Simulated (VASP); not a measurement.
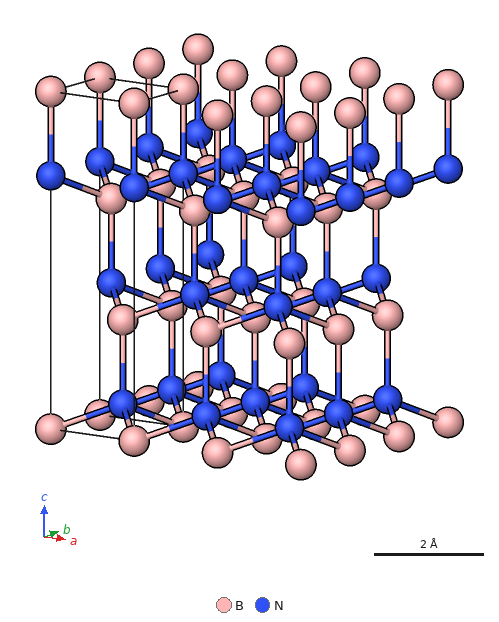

*The structure (ball-and-stick view of the cell 3 times as large as that of the calculation, set on its symmetry axes, repeated 3 × 3 × 1, seen slightly off an axis).*

# Run report: BN, single-point calculation

- system: BN (R3m, 2 atoms in the cell)
- method: DFT, plane waves, PAW, settings varied from a PBE run (VASP 6.6.1)

The structure was built on a prototype by a generator. Some settings of this run were made unusual or wrong on purpose. The geometry comes from this level: r2SCAN (a point of a series of strains).

### INCAR
```
ENCUT = 520.000000
SIGMA = 0.020000
EDIFF = 1.00e-07
GGA = PE
PREC = Accurate
IBRION = -1
ISIF = 2
ISMEAR = -1
NSW = 0
LASPH = .TRUE.
LCHARG = .FALSE.
LWAVE = .FALSE.
LREAL = .FALSE.
NELM = 56
NBANDS = 4
```

### KPOINTS
```
KPOINTS created by Atomic Simulation Environment
0
Gamma
12 12 12
0 0 0
```

### POSCAR
```
B  N
 1.0000000000000000
     0.0418970831000000    1.7925777840999999    1.7925777840999999
     1.7925777840999999    0.0418970831000000    1.7925777840999999
     1.7925777840999999    1.7925777840999999    0.0418970831000000
 B   N
   1   1
Cartesian
  0.0009819561621056  0.0009819561621056  0.0009819561621056
  0.9057812066628944  0.9057812066628944  0.9057812066628945
```

Run on 1 CPU thread, shared host.

Launch command:
```bash
mpirun -np 1 vasp_std
```

### OSZICAR
```
N       E                     dE             d eps       ncg     rms          rms(c)
DAV:   1     0.458416738087E+02    0.45842E+02   -0.49338E+03  1516   0.200E+03
DAV:   2    -0.174210704677E+02   -0.63263E+02   -0.63263E+02  2424   0.367E+02
DAV:   3    -0.184093114770E+02   -0.98824E+00   -0.98824E+00  1532   0.637E+01
DAV:   4    -0.184229384210E+02   -0.13627E-01   -0.13627E-01  1608   0.525E+00
DAV:   5    -0.184231748695E+02   -0.23645E-03   -0.23645E-03  1512   0.692E-01    0.708E+00
DAV:   6    -0.174606162699E+02    0.96256E+00   -0.33652E+00  1528   0.277E+01    0.353E+00
DAV:   7    -0.173676579313E+02    0.92958E-01   -0.13779E-01  1620   0.747E+00    0.198E+00
DAV:   8    -0.173504341682E+02    0.17224E-01   -0.43676E-02  1580   0.391E+00    0.185E-01
DAV:   9    -0.173505324703E+02   -0.98302E-04   -0.65000E-04  1512   0.584E-01    0.785E-02
DAV:  10    -0.173506021395E+02   -0.69669E-04   -0.12950E-04  1576   0.235E-01    0.157E-02
DAV:  11    -0.173506045985E+02   -0.24590E-05   -0.94731E-06  1524   0.525E-02    0.782E-03
DAV:  12    -0.173506055836E+02   -0.98511E-06   -0.10810E-06  1512   0.233E-02    0.126E-03
DAV:  13    -0.173506056490E+02   -0.65427E-07   -0.40106E-08   756   0.427E-03
   1 F= -.17350606E+02 E0= -.17350606E+02  d E =-.150925E-10
```

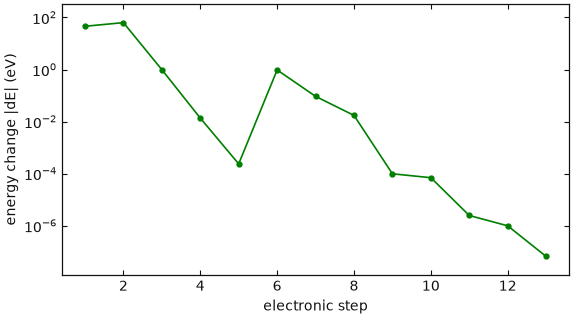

*Convergence of the self-consistent field: energy change |dE| against the electronic step.*

It takes 13 electronic steps. The density is held fixed in the first few steps, and dE rises again when its update begins.

### Parts of OUTCAR
```
k-points           NKPTS =    189   k-points in BZ     NKDIM =    189   number of bands    NBANDS=      4

   NELECT =       8.0000    total number of electrons

   dimension x,y,z NGX =    20 NGY =   20 NGZ =   20
   dimension x,y,z NGXF=    40 NGYF=   40 NGZF=   40

  energy-cutoff  :      520.00
  volume of cell :       11.12
      direct lattice vectors                 reciprocal lattice vectors
     0.041897083  1.792577784  1.792577784    -0.288902275  0.282304113  0.282304113
     1.792577784  0.041897083  1.792577784     0.282304113 -0.288902275  0.282304113
     1.792577784  1.792577784  0.041897083     0.282304113  0.282304113 -0.288902275

 k-points in reciprocal lattice and weights: KPOINTS created by Atomic Simulation Env
   0.00000000  0.00000000  0.00000000       0.001
   0.08333333  0.00000000  0.00000000       0.003
   0.16666667 -0.00000000 -0.00000000       0.003
   0.25000000  0.00000000  0.00000000       0.003
   0.33333333 -0.00000000 -0.00000000       0.003
   0.41666667 -0.00000000 -0.00000000       0.003
   0.50000000  0.00000000  0.00000000       0.002
   0.08333333  0.08333333 -0.00000000       0.003
   0.16666667  0.08333333 -0.00000000       0.007
   0.25000000  0.08333333 -0.00000000       0.007
   0.33333333  0.08333333 -0.00000000       0.007
   0.41666667  0.08333333 -0.00000000       0.007
   0.50000000  0.08333333 -0.00000000       0.007
  -0.41666667  0.08333333  0.00000000       0.007
  -0.33333333  0.08333333 -0.00000000       0.007
  -0.25000000  0.08333333 -0.00000000       0.007
  -0.16666667  0.08333333  0.00000000       0.007
  -0.08333333  0.08333333  0.00000000       0.003
   0.16666667  0.16666667  0.00000000       0.003
   0.25000000  0.16666667 -0.00000000       0.007
   0.33333333  0.16666667 -0.00000000       0.007
   0.41666667  0.16666667 -0.00000000       0.007
   0.50000000  0.16666667  0.00000000       0.007
  -0.41666667  0.16666667 -0.00000000       0.007
  -0.33333333  0.16666667 -0.00000000       0.007
  -0.25000000  0.16666667  0.00000000       0.007
  -0.16666667  0.16666667  0.00000000       0.003
   0.25000000  0.25000000 -0.00000000       0.003
   0.33333333  0.25000000 -0.00000000       0.007
   0.41666667  0.25000000 -0.00000000       0.007
   0.50000000  0.25000000 -0.00000000       0.007
  -0.41666667  0.25000000 -0.00000000       0.007
  -0.33333333  0.25000000  0.00000000       0.007
  -0.25000000  0.25000000  0.00000000       0.003
   0.33333333  0.33333333 -0.00000000       0.003
   0.41666667  0.33333333 -0.00000000       0.007
   0.50000000  0.33333333 -0.00000000       0.007
  -0.41666667  0.33333333  0.00000000       0.007
  -0.33333333  0.33333333  0.00000000       0.003
   0.41666667  0.41666667 -0.00000000       0.003
   0.50000000  0.41666667 -0.00000000       0.007
  -0.41666667  0.41666667  0.00000000       0.003
   0.50000000  0.50000000 -0.00000000       0.002
   0.08333333  0.08333333  0.08333333       0.001
   0.16666667  0.08333333  0.08333333       0.003
   0.25000000  0.08333333  0.08333333       0.003
   0.33333333  0.08333333  0.08333333       0.003
   0.41666667  0.08333333  0.08333333       0.003
   0.50000000  0.08333333  0.08333333       0.003
  -0.41666667  0.08333333  0.08333333       0.003
  -0.33333333  0.08333333  0.08333333       0.003
  -0.25000000  0.08333333  0.08333333       0.003
  -0.16666667  0.08333333  0.08333333       0.003
  -0.08333333  0.08333333  0.08333333       0.003
   0.16666667  0.16666667  0.08333333       0.003
   0.25000000  0.16666667  0.08333333       0.007
   0.33333333  0.16666667  0.08333333       0.007
   0.41666667  0.16666667  0.08333333       0.007
   0.50000000  0.16666667  0.08333333       0.007
  -0.41666667  0.16666667  0.08333333       0.007
  -0.33333333  0.16666667  0.08333333       0.007
  -0.25000000  0.16666667  0.08333333       0.007
  -0.16666667  0.16666667  0.08333333       0.007
  -0.08333333  0.16666667  0.08333333       0.007
   0.25000000  0.25000000  0.08333333       0.003
   0.33333333  0.25000000  0.08333333       0.007
   0.41666667  0.25000000  0.08333333       0.007
   0.50000000  0.25000000  0.08333333       0.007
  -0.41666667  0.25000000  0.08333333       0.007
  -0.33333333  0.25000000  0.08333333       0.007
  -0.25000000  0.25000000  0.08333333       0.007
  -0.16666667  0.25000000  0.08333333       0.007
  -0.08333333  0.25000000  0.08333333       0.007
   0.33333333  0.33333333  0.08333333       0.003
   0.41666667  0.33333333  0.08333333       0.007
   0.50000000  0.33333333  0.08333333       0.007
  -0.41666667  0.33333333  0.08333333       0.007
  -0.33333333  0.33333333  0.08333333       0.007
  -0.25000000  0.33333333  0.08333333       0.007
  -0.16666667  0.33333333  0.08333333       0.007
  -0.08333333  0.33333333  0.08333333       0.007
   0.41666667  0.41666667  0.08333333       0.003
   0.50000000  0.41666667  0.08333333       0.007
  -0.41666667  0.41666667  0.08333333       0.007
  -0.33333333  0.41666667  0.08333333       0.007
  -0.25000000  0.41666667  0.08333333       0.007
  -0.16666667  0.41666667  0.08333333       0.007
  -0.08333333  0.41666667  0.08333333       0.007
   0.50000000  0.50000000  0.08333333       0.003
  -0.41666667  0.50000000  0.08333333       0.007
  -0.33333333  0.50000000  0.08333333       0.007
  -0.25000000  0.50000000  0.08333333       0.007
  -0.16666667  0.50000000  0.08333333       0.007
  -0.08333333  0.50000000  0.08333333       0.003
  -0.41666667 -0.41666667  0.08333333       0.003
  -0.33333333 -0.41666667  0.08333333       0.007
  -0.25000000 -0.41666667  0.08333333       0.007
  -0.16666667 -0.41666667  0.08333333       0.007
  -0.33333333 -0.33333333  0.08333333       0.003
  -0.25000000 -0.33333333  0.08333333       0.007
  -0.16666667 -0.33333333  0.08333333       0.007
  -0.25000000 -0.25000000  0.08333333       0.003
  -0.16666667 -0.25000000  0.08333333       0.007
  -0.16666667 -0.16666667  0.08333333       0.003
   0.16666667  0.16666667  0.16666667       0.001
   0.25000000  0.16666667  0.16666667       0.003
   0.33333333  0.16666667  0.16666667       0.003
   0.41666667  0.16666667  0.16666667       0.003
   0.50000000  0.16666667  0.16666667       0.003
  -0.41666667  0.16666667  0.16666667       0.003
  -0.33333333  0.16666667  0.16666667       0.003
  -0.25000000  0.16666667  0.16666667       0.003
  -0.16666667  0.16666667  0.16666667       0.003
   0.25000000  0.25000000  0.16666667       0.003
   0.33333333  0.25000000  0.16666667       0.007
   0.41666667  0.25000000  0.16666667       0.007
   0.50000000  0.25000000  0.16666667       0.007
  -0.41666667  0.25000000  0.16666667       0.007
  -0.33333333  0.25000000  0.16666667       0.007
  -0.25000000  0.25000000  0.16666667       0.007
  -0.16666667  0.25000000  0.16666667       0.007
   0.33333333  0.33333333  0.16666667       0.003
   0.41666667  0.33333333  0.16666667       0.007
   0.50000000  0.33333333  0.16666667       0.007
  -0.41666667  0.33333333  0.16666667       0.007
  -0.33333333  0.33333333  0.16666667       0.007
  -0.25000000  0.33333333  0.16666667       0.007
  -0.16666667  0.33333333  0.16666667       0.007
   0.41666667  0.41666667  0.16666667       0.003
   0.50000000  0.41666667  0.16666667       0.007
  -0.41666667  0.41666667  0.16666667       0.007
  -0.33333333  0.41666667  0.16666667       0.007
  -0.25000000  0.41666667  0.16666667       0.007
  -0.16666667  0.41666667  0.16666667       0.007
   0.50000000  0.50000000  0.16666667       0.003
  -0.41666667  0.50000000  0.16666667       0.007
  -0.33333333  0.50000000  0.16666667       0.007
  -0.25000000  0.50000000  0.16666667       0.007
  -0.16666667  0.50000000  0.16666667       0.003
  -0.41666667 -0.41666667  0.16666667       0.003
  -0.33333333 -0.41666667  0.16666667       0.007
  -0.25000000 -0.41666667  0.16666667       0.007
  -0.33333333 -0.33333333  0.16666667       0.003
  -0.25000000 -0.33333333  0.16666667       0.007
  -0.25000000 -0.25000000  0.16666667       0.003
   0.25000000  0.25000000  0.25000000       0.001
   0.33333333  0.25000000  0.25000000       0.003
   0.41666667  0.25000000  0.25000000       0.003
   0.50000000  0.25000000  0.25000000       0.003
  -0.41666667  0.25000000  0.25000000       0.003
  -0.33333333  0.25000000  0.25000000       0.003
  -0.25000000  0.25000000  0.25000000       0.003
   0.33333333  0.33333333  0.25000000       0.003
   0.41666667  0.33333333  0.25000000       0.007
   0.50000000  0.33333333  0.25000000       0.007
  -0.41666667  0.33333333  0.25000000       0.007
  -0.33333333  0.33333333  0.25000000       0.007
  -0.25000000  0.33333333  0.25000000       0.007
   0.41666667  0.41666667  0.25000000       0.003
   0.50000000  0.41666667  0.25000000       0.007
  -0.41666667  0.41666667  0.25000000       0.007
  -0.33333333  0.41666667  0.25000000       0.007
  -0.25000000  0.41666667  0.25000000       0.007
   0.50000000  0.50000000  0.25000000       0.003
  -0.41666667  0.50000000  0.25000000       0.007
  -0.33333333  0.50000000  0.25000000       0.007
  -0.25000000  0.50000000  0.25000000       0.003
  -0.41666667 -0.41666667  0.25000000       0.003
  -0.33333333 -0.41666667  0.25000000       0.007
  -0.33333333 -0.33333333  0.25000000       0.003
   0.33333333  0.33333333  0.33333333       0.001
   0.41666667  0.33333333  0.33333333       0.003
   0.50000000  0.33333333  0.33333333       0.003
  -0.41666667  0.33333333  0.33333333       0.003
  -0.33333333  0.33333333  0.33333333       0.003
   0.41666667  0.41666667  0.33333333       0.003
   0.50000000  0.41666667  0.33333333       0.007
  -0.41666667  0.41666667  0.33333333       0.007
  -0.33333333  0.41666667  0.33333333       0.007
   0.50000000  0.50000000  0.33333333       0.003
  -0.41666667  0.50000000  0.33333333       0.007
  -0.33333333  0.50000000  0.33333333       0.003
  -0.41666667 -0.41666667  0.33333333       0.003
   0.41666667  0.41666667  0.41666667       0.001
   0.50000000  0.41666667  0.41666667       0.003
  -0.41666667  0.41666667  0.41666667       0.003
   0.50000000  0.50000000  0.41666667       0.003
  -0.41666667  0.50000000  0.41666667       0.003
   0.50000000  0.50000000  0.50000000       0.001

 E-fermi :   8.6065

 k-point     1 :       0.0000    0.0000    0.0000
  band No.  band energies     occupation
      1     -12.7719      2.00000
      2       7.9999      2.00000
      3       8.2490      2.00000
      4       8.2490      2.00000

 k-point     2 :       0.0833    0.0000    0.0000
  band No.  band energies     occupation
      1     -12.5916      2.00000
      2       7.2892      2.00000
      3       7.8414      2.00000
      4       8.0400      2.00000

 k-point     3 :       0.1667   -0.0000   -0.0000
  band No.  band energies     occupation
      1     -12.0559      2.00000
      2       5.1343      2.00000
      3       7.3664      2.00000
      4       7.5340      2.00000

 k-point     4 :       0.2500    0.0000    0.0000
  band No.  band energies     occupation
      1     -11.1869      2.00000
      2       2.5550      2.00000
      3       6.8368      2.00000
      4       6.9527      2.00000

 k-point     5 :       0.3333   -0.0000   -0.0000
  band No.  band energies     occupation
      1     -10.0443      2.00000
      2       0.0231      2.00000
      3       6.3934      2.00000
      4       6.4582      2.00000

 [... the levels of 183 k-points are left out ...]

 k-point   189 :       0.5000    0.5000    0.5000
  band No.  band energies     occupation
      1      -8.5771      2.00000
      2      -3.1940      2.00000
      3       6.4082      2.00000
      4       6.4082      2.00000

  Total        2.0756065      2.0756065      2.0756065     -0.8483127     -0.8483127     -0.8483127
  in kB      299.1492030    299.1492030    299.1492030   -122.2640586   -122.2640586   -122.2640586
  external PRESSURE =     299.1492030 kB  Pullay stress =       0.0000000 kB

 POSITION                                       TOTAL-FORCE (eV/Angst)
 -----------------------------------------------------------------------------------
      0.00098      0.00098      0.00098         0.031987      0.031987      0.031987
      0.90578      0.90578      0.90578        -0.031987     -0.031987     -0.031987
 -----------------------------------------------------------------------------------
    total drift:                                0.000010      0.000010      0.000010

  FREE ENERGIE OF THE ION-ELECTRON SYSTEM (eV)
  ---------------------------------------------------
  free  energy   TOTEN  =       -17.3506056490 eV

  energy  without entropy=      -17.3506056490  energy(sigma->0) =      -17.35060565
```

### Outcome

| quantity | value |
| --- | --- |
| outcome | converged |
| space group (tolerance 0.01 Å) | R3m (160) |
| electrons treated | 8 |
| free energy | −17.3506 eV |
| Fermi energy | 8.607 eV |
| pressure | 29.91 GPa |
| largest force (length of the vector) | 0.055 eV/Å |
| wall time | 7.5 s |
| peak memory | 0.12 GiB |

### Remarks

Some settings of this run were drawn to be unusual or wrong (NELM = 56; NBANDS changed). It hardly changed the energy here: the run converged to that of the sound run within 1 meV per atom.

Hardware used for the timed run behind this: one MPI rank of Intel Xeon Platinum 8488C. The machine was shared with other jobs.
